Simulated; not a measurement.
Geometry relaxation, with input and output: BN (part 1 of 2)

BN (Pm-3m, 2 atoms in the cell), computed with DFT, PBE, PAW with the program's default frozen-core files, scalar-relativistic, no spin polarisation.

The structure was built on a prototype by a generator; it need not be a known phase. Its volume is 0.82 times that of the source entry. It belongs to a series of runs on one base structure; here: CsCl relaxed under pressure, PAW files.

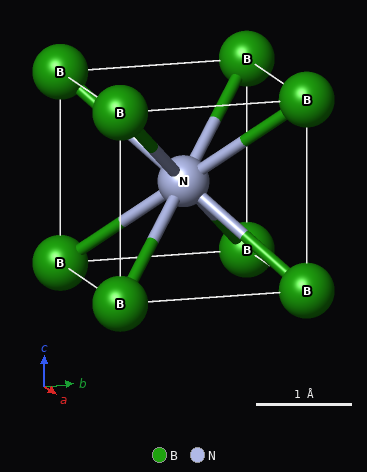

Figure 1. The starting structure (ball-and-stick view of the cell of the calculation, seen slightly off an axis).

Key numbers:

- outcome: converged
- space group (tolerance 0.01 Å): Pm-3m (221)
- electrons treated: 8
- free energy: −534.3756 eV
- Fermi energy: 16.332 eV
- pressure: 76.01 GPa
- final volume: 10.17 Å³
- largest force (length of the vector) at the end: under 0.001 eV/Å
- final cell: a = 2.167 Å, b = 2.167 Å, c = 2.167 Å, α = 90.00°, β = 90.00°, γ = 90.00°
- hardware: 1 thread of Intel Xeon (Sapphire Rapids), 64 GiB of memory available, shared host
- wall time: 6.9 s
- peak memory: 0.33 GiB

The cell was relaxed to the target pressure of the input; what is minimised is then the enthalpy E + pV.

Input:
```yaml
crystal:
  lattice:
    - [2.0616543305, 0.0, 0.0]
    - [0.0, 2.0616543305, 0.0]
    - [0.0, 0.0, 2.0616543305]
  atoms:
    - { symbol: B, position: [0.0, 0.0, 0.0] }
    - { symbol: "N", position: [0.5, 0.5, 0.5] }
kpoints:
  mp_grid: { grid: [15, 15, 15] }
scf:
  occupations: { method: fermi_dirac, width: 0.05 }
hamiltonian:
  xc: pbe
  pseudopotentials: { kind: paw }
output:
  forces: true
  stress: true
  eigenvalues: true
  write_density: true
  write_potential: true
  elf: true
  volumetric_format: npy
relax:
  f_tol: 0.005
  max_steps: 40
  cell: { p_target: 76.0, stress_tol: 0.038 }
```

Launched with:
```bash
dft run input.yaml --threads 1 --pin off --max-ram 3584MiB --backend cpu --events-out ev --progress --plain --runs-dir out
```

The program's output:
```
Engine: dft, x86_64-unknown-linux-gnu
Pseudopotentials: kind: paw
Pseudopotential: B, paw, valence charge 3, recommended cutoff 420 eV (normal), B.paw
Pseudopotential: N, paw, valence charge 5, recommended cutoff 420 eV (normal), N.paw
Functional definition: PBE
  parameter kappa = 0.804
  parameter beta = 0.06672455060314922
  exchange = pbe_x(kappa = kappa, mu = beta*pi^2/3)
  correlation = pbe_c(beta = beta)
Crystal: 2 atoms, lattice volume = 8.763 Å³
Basis set: ecut = 420 eV, 171 PW (Γ), exchange–correlation on 30×30×30 points (8 copies of the dense FFT grid, shifted against one another)
Bands: 8, of which v1, the nominal top of the filled ones, is band 4 counted from 1 (3 counted from 0)
Symmetry: 48 space group operations
Space group: Pm-3m (ITA 221), of the structure as read, at distance tolerance 2.1e-5 Å
k-points: 120 of 3375
Non-local potential: B, projectors of the file, l = 0: 2, l = 1: 2, l = 2: 1
Non-local potential: N, projectors of the file, l = 0: 2, l = 1: 2, l = 2: 1
PAW form: soft (Blöchl's): semilocal exchange-correlation on the pseudo side does not see the compensation charge
PAW one-centre angular grid: B, 110 points (default); XC on 64 Gauss nodes
PAW one-centre angular grid: N, 110 points (default); XC on 64 Gauss nodes
Initial density: superposition of atomic densities (neutral atoms: chi_scale 0, normalization atom), corrected by the library's trained network
Initial wavefunctions: pseudopotential atomic-orbital guess
Functional: x = pbe(κ = 0.804, μ = 0.2195149727645171), c = pbe(β = 0.06672455060314922)
SCF iter   1: F=—  HF=-533.316115 eV  |F-HF|=—  |Δ(HF+E_count)|=         —  Δρ=1.18e-2  dr2=8.35e-3  ethr=1.77e-3  ⟨swp⟩=4.4  Hψ=6038  notcnv=0
preconditioner: auto → none  [metal: Δε(μ)=0.110 eV  Ē_g=18.505 eV  σ=0.050 eV  W_gap=0.49  n_scr=0 (ndim 8)  ℏωp=35.5 eV  f_vac=0.000  D(μ)=0.42/eV (n_scr^D=0)]
SCF iter   2: F=—  HF=-533.314932 eV  |F-HF|=—  |Δ(HF+E_count)|=   1.18e-3  Δρ=5.49e-3  dr2=1.74e-3  ethr=1.04e-4  ⟨swp⟩=1.0  Hψ=1922  notcnv=0
SCF iter   3: F=—  HF=-533.314729 eV  |F-HF|=—  |Δ(HF+E_count)|=   2.03e-4  Δρ=4.15e-4  dr2=7.37e-6  ethr=2.17e-5  ⟨swp⟩=1.2  Hψ=1063  notcnv=0
SCF iter   4: F=—  HF=-533.314637 eV  |F-HF|=—  |Δ(HF+E_count)|=   9.17e-5  Δρ=1.56e-4  dr2=1.76e-6  ethr=9.21e-8  ⟨swp⟩=2.3  Hψ=1362  notcnv=0
SCF iter   5: F=—  HF=-533.314637 eV  |F-HF|=—  |Δ(HF+E_count)|=   4.07e-7  Δρ=4.39e-5  dr2=1.39e-7  ethr=2.20e-8  ⟨swp⟩=1.1  Hψ=971  notcnv=0
SCF iter   6: F=-533.314637 eV  HF=-533.314637 eV  |F-HF|=1.82e-9  |Δ(HF+E_count)|=   3.42e-8  Δρ=5.72e-6  dr2=2.38e-9  ethr=1.25e-9  ⟨swp⟩=6.5  Hψ=4468  notcnv=0
SCF 1 converged in 6 iterations: F = -533.314637 eV  dr2 = 2.38e-9
  greatest PAW one-centre occupation: 0.853 electrons in one spin orbital (limit 2), on the N atom at site 1 (counted from 0), in its partial waves of l = 0
relax step   1: F+E_penalty+E_count = -533.31463659 eV  Δ(F+E_penalty+E_count) = +0.000e0 eV  max|allowed force component| = 3.928e-30 eV/Å  Δτ_max = 0.0000 Å  P = +176.486 GPa  Ω = 8.763 Å³  (6 SCF iters, dr2 threshold 1.00e-7 eV, accepted)
Crystal: 2 atoms, lattice volume = 9.455 Å³
Basis set: ecut = 420 eV, 179 PW (Γ), exchange–correlation on 30×30×30 points (8 copies of the dense FFT grid, shifted against one another)
Initial density: handed on by an earlier stage of this run
Initial wavefunctions: those handed on with the density
iter 1 solved again at ethr=2.03e-4 eV; its pass at ethr=3.10e-3 eV (dr2=1.63e-2 eV) is discarded
SCF iter   1: F=—  HF=-533.944059 eV  |F-HF|=—  |Δ(HF+E_count)|=         —  Δρ=1.56e-2  dr2=1.55e-2  ethr=2.03e-4  ⟨swp⟩=1.0  Hψ=7487  notcnv=0
preconditioner: auto → none  [metal: Δε(μ)=0.104 eV  Ē_g=17.425 eV  σ=0.050 eV  W_gap=0.46  n_scr=0 (ndim 8)  ℏωp=34.2 eV  f_vac=0.000  D(μ)=0.42/eV (n_scr^D=0)]
SCF iter   2: F=—  HF=-533.940495 eV  |F-HF|=—  |Δ(HF+E_count)|=   3.56e-3  Δρ=6.25e-3  dr2=2.49e-3  ethr=1.94e-4  ⟨swp⟩=2.0  Hψ=1394  notcnv=0
SCF iter   3: F=—  HF=-533.939970 eV  |F-HF|=—  |Δ(HF+E_count)|=   5.25e-4  Δρ=5.96e-4  dr2=8.08e-6  ethr=3.11e-5  ⟨swp⟩=2.8  Hψ=1534  notcnv=0
SCF iter   4: F=—  HF=-533.939901 eV  |F-HF|=—  |Δ(HF+E_count)|=   6.91e-5  Δρ=1.21e-4  dr2=1.25e-6  ethr=1.01e-7  ⟨swp⟩=2.4  Hψ=1377  notcnv=0
iter 5 did not close the SCF: its close was put off for the readings that it lacked (scf_convergence_deferred on its scf_iter line)
SCF iter   5: F=-533.939901 eV  HF=-533.939901 eV  |F-HF|=4.02e-8  |Δ(HF+E_count)|=   3.09e-7  Δρ=2.38e-5  dr2=4.98e-8  ethr=1.56e-8  ⟨swp⟩=1.1  Hψ=979  notcnv=0
SCF iter   6: F=-533.939901 eV  HF=-533.939901 eV  |F-HF|=2.76e-11  |Δ(HF+E_count)|=   1.25e-8  Δρ=9.59e-7  dr2=4.98e-11  ethr=6.23e-10  ⟨swp⟩=4.8  Hψ=4205  notcnv=0
SCF 2 converged in 6 iterations: F = -533.939901 eV  dr2 = 4.98e-11
  greatest PAW one-centre occupation: 0.848 electrons in one spin orbital (limit 2), on the N atom at site 1 (counted from 0), in its partial waves of l = 0
relax step   2: F+E_penalty+E_count = -533.93990078 eV  Δ(F+E_penalty+E_count) = -6.253e-1 eV  max|allowed force component| = 3.780e-31 eV/Å  Δτ_max = 0.0000 Å  P = +118.066 GPa  Ω = 9.455 Å³  energy of the carried Pulay correction = -4.792e-3 eV  (6 SCF iters, dr2 threshold 2.00e-7 eV, accepted)
Crystal: 2 atoms, lattice volume = 10.025 Å³
iter 1 solved again at ethr=1.01e-4 eV; its pass at ethr=3.10e-3 eV (dr2=8.09e-3 eV) is discarded
SCF iter   1: F=—  HF=-534.290767 eV  |F-HF|=—  |Δ(HF+E_count)|=         —  Δρ=1.06e-2  dr2=7.73e-3  ethr=1.01e-4  ⟨swp⟩=1.0  Hψ=7448  notcnv=0
preconditioner: auto → none  [metal: Δε(μ)=0.026 eV  Ē_g=16.632 eV  σ=0.050 eV  W_gap=0.13  n_scr=0 (ndim 8)  ℏωp=33.2 eV  f_vac=0.000  D(μ)=0.51/eV (n_scr^D=6)]
SCF iter   2: F=—  HF=-534.289107 eV  |F-HF|=—  |Δ(HF+E_count)|=   1.66e-3  Δρ=4.39e-3  dr2=1.35e-3  ethr=9.67e-5  ⟨swp⟩=1.9  Hψ=1177  notcnv=0
SCF iter   3: F=—  HF=-534.288830 eV  |F-HF|=—  |Δ(HF+E_count)|=   2.77e-4  Δρ=3.75e-4  dr2=3.55e-6  ethr=1.69e-5  ⟨swp⟩=2.0  Hψ=1318  notcnv=0
SCF iter   4: F=—  HF=-534.288802 eV  |F-HF|=—  |Δ(HF+E_count)|=   2.85e-5  Δρ=2.98e-5  dr2=7.80e-8  ethr=4.44e-8  ⟨swp⟩=2.4  Hψ=1382  notcnv=0
iter 5 did not close the SCF: its close was put off for the readings that it lacked (scf_convergence_deferred on its scf_iter line)
SCF iter   5: F=-534.288802 eV  HF=-534.288802 eV  |F-HF|=1.36e-11  |Δ(HF+E_count)|=   1.52e-8  Δρ=2.59e-6  dr2=2.09e-10  ethr=9.76e-10  ⟨swp⟩=1.4  Hψ=1107  notcnv=0
SCF iter   6: F=-534.288802 eV  HF=-534.288802 eV  |F-HF|=1.14e-13  |Δ(HF+E_count)|=  3.93e-11  Δρ=1.85e-7  dr2=1.37e-12  ethr=2.61e-12  ⟨swp⟩=3.4  Hψ=3816  notcnv=0
SCF 3 converged in 6 iterations: F = -534.288802 eV  dr2 = 1.37e-12
  greatest PAW one-centre occupation: 0.845 electrons in one spin orbital (limit 2), on the N atom at site 1 (counted from 0), in its partial waves of l = 0
relax step   3: F+E_penalty+E_count = -534.28880158 eV  Δ(F+E_penalty+E_count) = -3.489e-1 eV  max|allowed force component| = 3.944e-31 eV/Å  Δτ_max = 0.0000 Å  P = +81.684 GPa  Ω = 10.025 Å³  energy of the carried Pulay correction = -8.472e-3 eV  (6 SCF iters, dr2 threshold 2.00e-7 eV, accepted)
Crystal: 2 atoms, lattice volume = 10.120 Å³
Basis set: ecut = 420 eV, 203 PW (Γ), exchange–correlation on 30×30×30 points (8 copies of the dense FFT grid, shifted against one another)
iter 1 solved again at ethr=2.24e-6 eV; its pass at ethr=3.10e-3 eV (dr2=1.79e-4 eV) is discarded
SCF iter   1: F=—  HF=-534.335269 eV  |F-HF|=—  |Δ(HF+E_count)|=         —  Δρ=1.60e-3  dr2=1.75e-4  ethr=2.24e-6  ⟨swp⟩=1.0  Hψ=6719  notcnv=0
preconditioner: auto → none  [metal: Δε(μ)=0.059 eV  Ē_g=16.510 eV  σ=0.050 eV  W_gap=0.28  n_scr=0 (ndim 8)  ℏωp=33.0 eV  f_vac=0.000  D(μ)=0.56/eV (n_scr^D=6)]
SCF iter   2: F=—  HF=-534.335210 eV  |F-HF|=—  |Δ(HF+E_count)|=   5.85e-5  Δρ=6.73e-4  dr2=3.17e-5  ethr=2.18e-6  ⟨swp⟩=1.0  Hψ=965  notcnv=0
iter 3 did not close the SCF: its close was put off for the readings that it lacked (scf_convergence_deferred on its scf_iter line)
SCF iter   3: F=-534.335204 eV  HF=-534.335204 eV  |F-HF|=2.20e-8  |Δ(HF+E_count)|=   6.51e-6  Δρ=5.56e-5  dr2=1.17e-7  ethr=3.97e-7  ⟨swp⟩=2.0  Hψ=1311  notcnv=0
iter 4 did not close the SCF: its close was put off for the readings that it lacked (scf_convergence_deferred on its scf_iter line)
SCF iter   4: F=-534.335204 eV  HF=-534.335204 eV  |F-HF|=1.13e-11  |Δ(HF+E_count)|=   5.29e-8  Δρ=3.46e-6  dr2=3.00e-10  ethr=1.46e-9  ⟨swp⟩=2.1  Hψ=1371  notcnv=0
iter 5 did not close the SCF: its close was put off for the readings that it lacked (scf_convergence_deferred on its scf_iter line)
SCF iter   5: F=-534.335204 eV  HF=-534.335204 eV  |F-HF|=4.55e-13  |Δ(HF+E_count)|=  8.77e-11  Δρ=1.51e-7  dr2=5.61e-13  ethr=3.75e-12  ⟨swp⟩=2.2  Hψ=1428  notcnv=0
SCF iter   6: F=-534.335204 eV  HF=-534.335204 eV  |F-HF|=1.14e-13  |Δ(HF+E_count)|=  3.41e-13  Δρ=3.39e-9  dr2=2.86e-16  ethr=1.00e-12  ⟨swp⟩=2.9  Hψ=3177  notcnv=0
SCF 4 converged in 6 iterations: F = -534.335204 eV  dr2 = 2.86e-16
relax step   4: F+E_penalty+E_count = -534.33520392 eV  Δ(F+E_penalty+E_count) = -4.640e-2 eV  max|allowed force component| = 1.389e-30 eV/Å  Δτ_max = 0.0000 Å  P = +76.404 GPa  Ω = 10.120 Å³  energy of the carried Pulay correction = -9.066e-3 eV  (6 SCF iters, dr2 threshold 2.00e-7 eV, accepted)
Crystal: 2 atoms, lattice volume = 10.128 Å³
iter 1 solved again at ethr=1.23e-8 eV; its pass at ethr=3.10e-3 eV (dr2=9.83e-7 eV) is discarded
SCF iter   1: F=—  HF=-534.338679 eV  |F-HF|=—  |Δ(HF+E_count)|=         —  Δρ=1.20e-4  dr2=9.66e-7  ethr=1.23e-8  ⟨swp⟩=1.0  Hψ=6639  notcnv=0
preconditioner: auto → none  [metal: Δε(μ)=0.070 eV  Ē_g=16.502 eV  σ=0.050 eV  W_gap=0.33  n_scr=0 (ndim 8)  ℏωp=33.0 eV  f_vac=0.000  D(μ)=0.57/eV (n_scr^D=6)]
SCF iter   2: F=—  HF=-534.338658 eV  |F-HF|=—  |Δ(HF+E_count)|=   2.10e-5  Δρ=5.36e-5  dr2=2.03e-7  ethr=1.21e-8  ⟨swp⟩=2.0  Hψ=1410  notcnv=0
iter 3 did not close the SCF: its close was put off for the readings that it lacked (scf_convergence_deferred on its scf_iter line)
SCF iter   3: F=-534.338658 eV  HF=-534.338658 eV  |F-HF|=1.40e-10  |Δ(HF+E_count)|=   3.78e-8  Δρ=3.45e-6  dr2=2.89e-10  ethr=2.54e-9  ⟨swp⟩=2.1  Hψ=1347  notcnv=0
iter 4 did not close the SCF: its close was put off for the readings that it lacked (scf_convergence_deferred on its scf_iter line)
SCF iter   4: F=-534.338658 eV  HF=-534.338658 eV  |F-HF|=1.03e-11  |Δ(HF+E_count)|=  1.63e-10  Δρ=7.19e-7  dr2=3.05e-11  ethr=3.61e-12  ⟨swp⟩=2.4  Hψ=1384  notcnv=0
iter 5 did not close the SCF: its close was put off for the readings that it lacked (scf_convergence_deferred on its scf_iter line)
SCF iter   5: F=-534.338658 eV  HF=-534.338658 eV  |F-HF|=1.14e-13  |Δ(HF+E_count)|=  2.50e-12  Δρ=6.84e-8  dr2=2.58e-13  ethr=1.00e-12  ⟨swp⟩=1.0  Hψ=962  notcnv=0
SCF iter   6: F=-534.338658 eV  HF=-534.338658 eV  |F-HF|=0.00e0  |Δ(HF+E_count)|=    0.00e0  Δρ=9.58e-9  dr2=4.14e-15  ethr=1.00e-12  ⟨swp⟩=2.7  Hψ=3011  notcnv=0
SCF 5 converged in 6 iterations: F = -534.338658 eV  dr2 = 4.14e-15
relax step   5: F+E_penalty+E_count = -534.33865750 eV  Δ(F+E_penalty+E_count) = -3.454e-3 eV  max|allowed force component| = 3.616e-31 eV/Å  Δτ_max = 0.0000 Å  P = +76.004 GPa  Ω = 10.128 Å³  energy of the carried Pulay correction = -9.112e-3 eV  (6 SCF iters, dr2 threshold 2.00e-7 eV, accepted)
Initial wavefunctions: pseudopotential atomic-orbital guess (no wavefunctions were taken with the density)
iter 1 solved again at ethr=7.14e-7 eV; its pass at ethr=3.10e-3 eV (dr2=5.71e-5 eV) is discarded
SCF iter   1: F=—  HF=-534.355752 eV  |F-HF|=—  |Δ(HF+E_count)|=         —  Δρ=1.44e-3  dr2=3.97e-5  ethr=7.14e-7  ⟨swp⟩=2.1  Hψ=8381  notcnv=0
preconditioner: auto → none  [metal: Δε(μ)=0.075 eV  Ē_g=16.499 eV  σ=0.050 eV  W_gap=0.35  n_scr=0 (ndim 8)  ℏωp=33.0 eV  f_vac=0.000  D(μ)=0.58/eV (n_scr^D=6)]
SCF iter   2: F=—  HF=-534.355753 eV  |F-HF|=—  |Δ(HF+E_count)|=   1.04e-6  Δρ=6.69e-4  dr2=6.42e-6  ethr=4.96e-7  ⟨swp⟩=2.0  Hψ=1386  notcnv=0
SCF iter   3: F=—  HF=-534.355765 eV  |F-HF|=—  |Δ(HF+E_count)|=   1.24e-5  Δρ=6.28e-5  dr2=7.48e-8  ethr=8.02e-8  ⟨swp⟩=2.0  Hψ=1389  notcnv=0
SCF iter   4: F=—  HF=-534.355765 eV  |F-HF|=—  |Δ(HF+E_count)|=   4.27e-7  Δρ=1.17e-6  dr2=3.84e-11  ethr=9.35e-10  ⟨swp⟩=2.2  Hψ=1442  notcnv=0
iter 5 did not close the SCF: its close was put off for the readings that it lacked (scf_convergence_deferred on its scf_iter line)
SCF iter   5: F=-534.355765 eV  HF=-534.355765 eV  |F-HF|=1.14e-13  |Δ(HF+E_count)|=  2.68e-11  Δρ=1.49e-7  dr2=9.87e-13  ethr=1.00e-12  ⟨swp⟩=1.0  Hψ=963  notcnv=0
SCF iter   6: F=-534.355765 eV  HF=-534.355765 eV  |F-HF|=0.00e0  |Δ(HF+E_count)|=  4.55e-13  Δρ=5.89e-9  dr2=1.49e-15  ethr=1.00e-12  ⟨swp⟩=3.0  Hψ=3351  notcnv=0
SCF 6 converged in 6 iterations: F = -534.355765 eV  dr2 = 1.49e-15
  greatest PAW one-centre occupation: 0.844 electrons in one spin orbital (limit 2), on the N atom at site 1 (counted from 0), in its partial waves of l = 0
relax step   6: F+E_penalty+E_count = -534.35576541 eV  Δ(F+E_penalty+E_count) = -1.711e-2 eV  max|allowed force component| = 1.446e-30 eV/Å  Δτ_max = 0.0000 Å  P = +78.144 GPa  Ω = 10.128 Å³  stress off target by 2.14e0 GPa  SCF on the basis re-selected at this cell (its energy is not comparable with the rows above)  (6 SCF iters)
basis re-selected at this cell: Δ(F+E_penalty+E_count) = -1.711e-2 eV, ΔP = +2.140 GPa vs the last step (what re-selecting the basis moved, of the pressure what is left beyond the Pulay correction that the steps carried, after the strain that the cell walked since its last selection, with what the two solves' SCF thresholds leave and, on support functions, any second-order correction that the steps lacked; it is no measure of the basis error at this ecutwfc). This SCF's stress stands 2.14e0 GPa from its target on what of the cell is left free (relax.cell.stress_tol is 3.80e-2 GPa) and its largest allowed force component is 1.45e-30 eV/Å (relax.f_tol is 5.00e-3 eV/Å): not within both, so this SCF does not close the relaxation
Crystal: 2 atoms, lattice volume = 10.167 Å³
iter 1 solved again at ethr=3.60e-7 eV; its pass at ethr=3.10e-3 eV (dr2=2.88e-5 eV) is discarded
SCF iter   1: F=—  HF=-534.374601 eV  |F-HF|=—  |Δ(HF+E_count)|=         —  Δρ=6.39e-4  dr2=2.80e-5  ethr=3.60e-7  ⟨swp⟩=1.0  Hψ=6650  notcnv=0
preconditioner: auto → none  [metal: Δε(μ)=0.079 eV  Ē_g=16.447 eV  σ=0.050 eV  W_gap=0.36  n_scr=0 (ndim 8)  ℏωp=32.9 eV  f_vac=0.000  D(μ)=0.57/eV (n_scr^D=6)]
SCF iter   2: F=—  HF=-534.374572 eV  |F-HF|=—  |Δ(HF+E_count)|=   2.92e-5  Δρ=2.72e-4  dr2=5.20e-6  ethr=3.50e-7  ⟨swp⟩=1.0  Hψ=966  notcnv=0
iter 3 did not close the SCF: its close was put off for the readings that it lacked (scf_convergence_deferred on its scf_iter line)
SCF iter   3: F=-534.374571 eV  HF=-534.374571 eV  |F-HF|=3.43e-9  |Δ(HF+E_count)|=   1.03e-6  Δρ=2.18e-5  dr2=1.68e-8  ethr=6.50e-8  ⟨swp⟩=2.0  Hψ=1310  notcnv=0
iter 4 did not close the SCF: its close was put off for the readings that it lacked (scf_convergence_deferred on its scf_iter line)
SCF iter   4: F=-534.374571 eV  HF=-534.374571 eV  |F-HF|=1.91e-11  |Δ(HF+E_count)|=   7.23e-9  Δρ=1.53e-6  dr2=7.93e-11  ethr=2.10e-10  ⟨swp⟩=1.8  Hψ=1188  notcnv=0
iter 5 did not close the SCF: its close was put off for the readings that it lacked (scf_convergence_deferred on its scf_iter line)
SCF iter   5: F=-534.374571 eV  HF=-534.374571 eV  |F-HF|=1.14e-13  |Δ(HF+E_count)|=  3.37e-11  Δρ=1.23e-7  dr2=2.95e-13  ethr=1.00e-12  ⟨swp⟩=1.9  Hψ=1307  notcnv=0
SCF iter   6: F=-534.374571 eV  HF=-534.374571 eV  |F-HF|=1.14e-13  |Δ(HF+E_count)|=  2.27e-13  Δρ=4.73e-9  dr2=7.80e-16  ethr=1.00e-12  ⟨swp⟩=3.0  Hψ=3284  notcnv=0
SCF 7 converged in 6 iterations: F = -534.374571 eV  dr2 = 7.80e-16
```
